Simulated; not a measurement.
**Single-point calculation, with input and output: AlGaAs2**

- system: AlGaAs2 (P-4m2, 4 atoms in the cell)
- method: DFT, PBE, plane waves, PAW, no spin polarisation

The structure was made by a generator, so it may or may not be a known phase. Some settings of this run were made unusual or wrong on purpose. Figures and captions count atoms from 1; the log counts them from 0 in places.

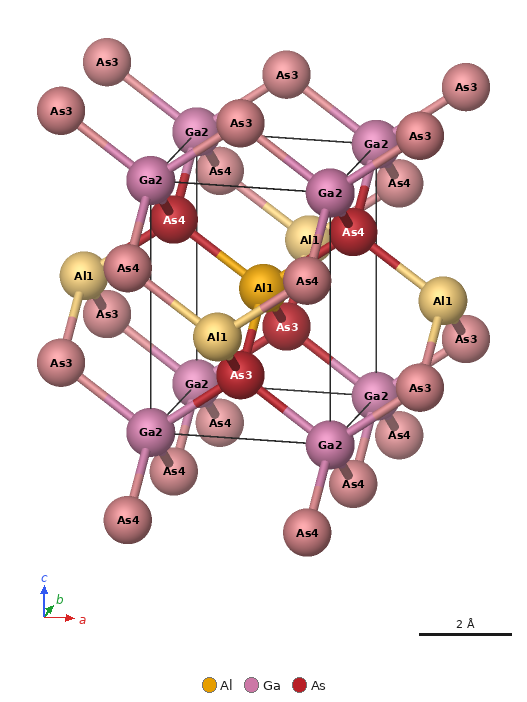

Figure 1. The input geometry (ball-and-stick view of the cell of the calculation, seen slightly off an axis; neighbours outside the cell are drawn fainter; atoms are numbered from 1 in the order of the input). Near neighbours in the crystal (not all of them lie inside the picture): Al has 4 As at 2.48 Å; Ga has 4 As at 2.49 Å; As has 2 Al at 2.48 Å and 2 Ga at 2.49 Å.

Outcome:

```csv
quantity,value
outcome,converged
space group (tolerance 0.01 Å),P-4m2 (115)
electrons treated,46
free energy,−14034.4598 eV
Fermi energy,7.189 eV
gap on the k-point mesh,0.86 eV
pressure,0.00 GPa
largest force (length of the vector),0.009 eV/Å
hardware,"1 thread of Intel Xeon @ 2.70GHz, 189 GiB of memory available, shared host"
wall time,18 s
peak memory,0.42 GiB
```

Remarks:

This input holds a deliberate fault: an extremely tight threshold (`scf.convergence.dr2_threshold`). The threshold was met all the same, at the cost of more iterations.

Input file:
```yaml
crystal:
  lattice:
    - [4.0583971217, 0.0, 0.0]
    - [0.0, 4.0583971217, 0.0]
    - [0.0, 0.0, 5.7334924334]
  atoms:
    - { symbol: Al, position: [0.5, 0.5, 0.5] }
    - { symbol: Ga, position: [0.0, 0.0, 0.0] }
    - { symbol: As, position: [0.5, 0.0, 0.2517070337] }
    - { symbol: As, position: [0.0, 0.5, 0.7482929663] }
basis:
  ecutwfc: 420
kpoints:
  mp_grid: { grid: [8, 8, 6] }
hamiltonian:
  xc: pbe
scf:
  occupations: { method: gaussian, width: 0.02 }
  convergence: { dr2_threshold: 1.0e-16 }
  max_iter: 80
output:
  forces: true
  eigenvalues: true
  stress: true
```

Run as:
```bash
dft run input.yaml --threads 1 --pin off --max-ram 2560MiB --backend cpu --events-out ev --progress --plain --runs-dir out
```

Log:
```
Engine: dft, x86_64-unknown-linux-gnu
Pseudopotentials: kind: paw
Pseudopotential: Al, paw, valence charge 3, recommended cutoff 420 eV (normal), Al.paw
Pseudopotential: Ga, paw, valence charge 13, recommended cutoff 420 eV (normal), Ga.paw
Pseudopotential: As, paw, valence charge 15, recommended cutoff 420 eV (normal), As.paw
Functional definition: PBE
  parameter kappa = 0.804
  parameter beta = 0.06672455060314922
  exchange = pbe_x(kappa = kappa, mu = beta*pi^2/3)
  correlation = pbe_c(beta = beta)
Crystal: 4 atoms, lattice volume = 94.434 Å³
Basis set: ecut = 420 eV, 1875 PW (Γ), exchange–correlation on 60×60×80 points (8 copies of the dense FFT grid, shifted against one another)
Bands: 28, of which v1, the nominal top of the filled ones, is band 23 counted from 1 (22 counted from 0)
Symmetry: 8 space group operations
Space group: P-4m2 (ITA 115), of the structure as read, at distance tolerance 4.6e-5 Å
k-points: 60 of 384 (time reversal used)
Non-local potential: Al, projectors of the file, l = 0: 2, l = 1: 2, l = 2: 1
Non-local potential: Ga, projectors of the file, l = 0: 2, l = 1: 2, l = 2: 3, l = 3: 1
Non-local potential: As, projectors of the file, l = 0: 2, l = 1: 2, l = 2: 3, l = 3: 1
PAW form: soft (Blöchl's): semilocal exchange-correlation on the pseudo side does not see the compensation charge
PAW one-centre angular grid: Al, 110 points (default); XC on 64 Gauss nodes
PAW one-centre angular grid: Ga, 590 points (default); XC on 64 Gauss nodes
PAW one-centre angular grid: As, 590 points (default); XC on 64 Gauss nodes
Initial density: superposition of atomic densities (neutral atoms: chi_scale 0, normalization atom), corrected by the library's trained network
Initial wavefunctions: pseudopotential atomic-orbital guess
Functional: x = pbe(κ = 0.804, μ = 0.2195149727645171), c = pbe(β = 0.06672455060314922)
SCF iter   1: F=—  HF=-14034.462051 eV  |F-HF|=—  |Δ(HF+E_count)|=         —  Δρ=1.78e-3  dr2=5.83e-3  ethr=1.77e-3  ⟨swp⟩=6.6  Hψ=7472  notcnv=0
preconditioner: auto → Resta (q_TF=auto, 2.420 Å⁻¹)  ε∞=3.5  [insulator: Δε(μ)=0.854 eV  Ē_g=12.438 eV  σ=0.020 eV  W_gap=1.00  n_scr=20 (ndim 8)  ℏωp=19.5 eV  f_vac=0.045  D(μ)=0.00/eV (n_scr^D=0)  ε∞_Penn≈3.5]
SCF iter   2: F=—  HF=-14034.459922 eV  |F-HF|=—  |Δ(HF+E_count)|=   2.13e-3  Δρ=9.40e-4  dr2=1.51e-3  ethr=1.27e-5  ⟨swp⟩=2.0  Hψ=3178  notcnv=0  defer=59
SCF iter   3: F=—  HF=-14034.459888 eV  |F-HF|=—  |Δ(HF+E_count)|=   3.44e-5  Δρ=5.57e-4  dr2=2.53e-4  ethr=3.28e-6  ⟨swp⟩=2.0  Hψ=2634  notcnv=0
automatic band count: iteration 3 solves 27 bands in place of 28: the levels show a gap, and the empty bands left out lie too high to hold charge; the band table lists the bands solved (type scf.n_extra_bands for more)
SCF iter   4: F=—  HF=-14034.459709 eV  |F-HF|=—  |Δ(HF+E_count)|=   1.79e-4  Δρ=1.83e-4  dr2=4.83e-5  ethr=5.49e-7  ⟨swp⟩=2.0  Hψ=2394  notcnv=0
SCF iter   5: F=—  HF=-14034.459776 eV  |F-HF|=—  |Δ(HF+E_count)|=   6.67e-5  Δρ=6.36e-5  dr2=3.82e-6  ethr=1.05e-7  ⟨swp⟩=2.0  Hψ=3000  notcnv=0
SCF iter   6: F=—  HF=-14034.459773 eV  |F-HF|=—  |Δ(HF+E_count)|=   2.38e-6  Δρ=2.51e-5  dr2=7.22e-7  ethr=8.31e-9  ⟨swp⟩=2.0  Hψ=3000  notcnv=0
SCF iter   7: F=—  HF=-14034.459773 eV  |F-HF|=—  |Δ(HF+E_count)|=   1.16e-7  Δρ=8.80e-6  dr2=5.34e-8  ethr=1.57e-9  ⟨swp⟩=2.0  Hψ=3000  notcnv=0
SCF iter   8: F=—  HF=-14034.459773 eV  |F-HF|=—  |Δ(HF+E_count)|=   1.71e-7  Δρ=1.19e-6  dr2=1.62e-9  ethr=1.16e-10  ⟨swp⟩=2.0  Hψ=2100  notcnv=0
SCF iter   9: F=—  HF=-14034.459773 eV  |F-HF|=—  |Δ(HF+E_count)|=   4.04e-9  Δρ=2.75e-7  dr2=6.25e-11  ethr=3.53e-12  ⟨swp⟩=2.0  Hψ=2100  notcnv=0
SCF iter  10: F=—  HF=-14034.459773 eV  |F-HF|=—  |Δ(HF+E_count)|=  2.80e-10  Δρ=4.93e-8  dr2=3.01e-12  ethr=1.36e-13 (applied; sched 1.00e-12)  ⟨swp⟩=2.0  Hψ=2100  notcnv=0
SCF iter  11: F=—  HF=-14034.459773 eV  |F-HF|=—  |Δ(HF+E_count)|=  1.27e-11  Δρ=1.60e-8  dr2=2.86e-13  ethr=6.55e-15 (applied; sched 1.00e-12)  ⟨swp⟩=3.0  Hψ=3000  notcnv=0
SCF iter  12: F=—  HF=-14034.459773 eV  |F-HF|=—  |Δ(HF+E_count)|=  5.46e-12  Δρ=4.26e-9  dr2=2.31e-14  ethr=6.22e-16 (applied; sched 1.00e-12)  ⟨swp⟩=2.0  Hψ=2400  notcnv=0
SCF iter  13: F=—  HF=-14034.459773 eV  |F-HF|=—  |Δ(HF+E_count)|=  1.82e-12  Δρ=1.00e-9  dr2=1.29e-15  ethr=5.01e-17 (applied; sched 1.00e-12)  ⟨swp⟩=2.0  Hψ=2400  notcnv=0
SCF iter  14: F=—  HF=-14034.459773 eV  |F-HF|=—  |Δ(HF+E_count)|=  1.82e-12  Δρ=7.03e-10  dr2=2.78e-16  ethr=2.81e-18 (applied; sched 1.00e-12)  ⟨swp⟩=3.0  Hψ=3011  notcnv=0
SCF iter  15: F=-14034.459773 eV  HF=-14034.459773 eV  |F-HF|=1.82e-12  |Δ(HF+E_count)|=  3.64e-12  Δρ=1.16e-10  dr2=1.36e-17  ethr=1.00e-12  ⟨swp⟩=3.0  Hψ=4090  notcnv=0
SCF 1 converged in 15 iterations: F = -14034.459773 eV  dr2 = 1.36e-17
  greatest PAW one-centre occupation: 0.999 electrons in one spin orbital (limit 2), on the As atom at site 2 (counted from 0), in its partial waves of l = 2
```

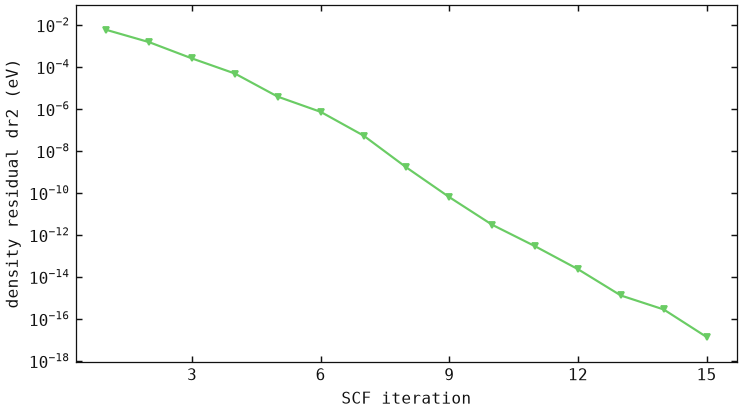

Figure 2. Convergence of the self-consistent field: density residual dr2 against the SCF iteration. The residual falls at every step.

```
SCF converged after 15 iterations
Free energy (F): -14034.459773 eV
Harris-Foulkes:  -14034.459773 eV  (|F-HF|=1.82e-12)
Internal energy: -14034.459773 eV  (E = F + TS)
E sigma→0 (E₀):  -14034.459773 eV
Fermi energy:    7.189073 eV
--- Per-component energies (eV) ---
  E_band       = -606.069982
  E_kinetic    = 343.924504
  E_local      = -6397.841664  (includes V_loc(G=0)·N_el)
  E_nonlocal   = -905.590162
  E_hartree    = 3275.266672
  E_xc         = -266.386430
  E_vxc        = -244.357280  (∫ρ·V_xc dr)
  E_paw        = -6127.721205  (= ΣΔE_a)
  E_vpaw       = 47.261375  (= ΣTr[D̂ρ^β])
  E_aug_tail   = -0.000100  (compensation charges beyond the density's cutoff)
  E_ewald      = -3956.111389
  E_smearing   = -0.000000  (= −TS)
  E_closure    = 0.000000  (closes the sum)
  Σ components = -14034.459773   (vs F -14034.459773, Δ=0.00e0)
--- Forces (eV/Å), atoms counted from 1 ---
  atom   1  Al     0.00000000     0.00000000     0.00000000
  atom   2  Ga     0.00000000     0.00000000     0.00000000
  atom   3  As    -0.00000000     0.00000000    -0.00889637
  atom   4  As    -0.00000000     0.00000000     0.00889637
  max |Σ_I F_I| component: 6.85e-17 eV/Å
--- Stress (GPa, compression-positive) ---
        0.009080       0.000000      -0.000000
        0.000000       0.009080       0.000000
       -0.000000       0.000000      -0.029552
  P = ⅓ Tr σ = -0.0038 GPa (-0.038 kbar)
--- Band table (eV; the first three rows and the last of 60) ---
  k-point 0: bands = ["-27.9788", "-27.9788", "-27.9781", "-27.9778", "-27.9572", "-27.9565", "-27.9535", "-27.9535", "-27.9470", "-27.9470", "-7.8120", "-7.7457", "-7.7457", "-7.7098", "-7.6934", "-5.2721", "-3.1971", "0.8032", "4.4567", "4.4567", "6.7157", "6.7582", "6.7582", "7.6196", "8.3498", "8.8782", "10.7383"]
  k-point 1: bands = ["-27.9788", "-27.9788", "-27.9781", "-27.9778", "-27.9572", "-27.9565", "-27.9535", "-27.9535", "-27.9470", "-27.9470", "-7.8129", "-7.7457", "-7.7457", "-7.7095", "-7.6934", "-5.1795", "-3.4243", "1.1438", "4.5573", "4.5573", "5.7357", "6.4915", "6.4915", "8.1764", "8.7885", "9.1617", "10.4101"]
  k-point 2: bands = ["-27.9788", "-27.9788", "-27.9780", "-27.9779", "-27.9570", "-27.9567", "-27.9535", "-27.9535", "-27.9470", "-27.9470", "-7.8147", "-7.7459", "-7.7459", "-7.7091", "-7.6934", "-4.9119", "-3.9203", "1.9671", "4.4664", "4.8509", "4.8509", "5.9235", "5.9235", "8.5005", "9.5131", "9.7276", "10.0804"]
  k-point 59: bands = ["-27.9792", "-27.9790", "-27.9766", "-27.9766", "-27.9574", "-27.9574", "-27.9541", "-27.9536", "-27.9459", "-27.9459", "-7.7948", "-7.7948", "-7.7242", "-7.7113", "-7.6962", "-3.1610", "-3.1610", "0.5617", "1.5513", "3.5149", "3.6653", "3.8555", "3.8555", "11.2375", "11.2375", "11.3594", "12.0382"]
```
